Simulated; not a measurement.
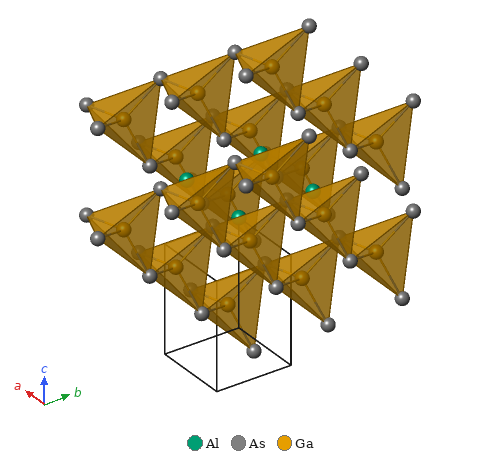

Polyhedra are drawn about Ga (bonds: As–Ga below 2.8 Å); other atoms are plain spheres.

AlGaAs2 (space group P-4m2, No. 115). Coordinates: the end point of a relaxation with the program, DFT, PBE, plane waves, PAW; the starting structure was generated, so it need not be a known form of this composition.

Sharing among the drawn polyhedra:

| site | polyhedron | corner-sharing neighbours | edge-sharing | face-sharing | bond (Å) |
| --- | --- | --- | --- | --- | --- |
| Ga | GaAs4 tetrahedron | 4 | 0 | 0 | 2.49 |

They form layers of corner-sharing tetrahedra parallel to (001). Their corner atoms also have Al as close neighbours (those links are not drawn).

The PBE relaxation behind this (4 atoms in its input) needed 20 s (wall time) on 2 threads (processor not recorded). The program was a development build.
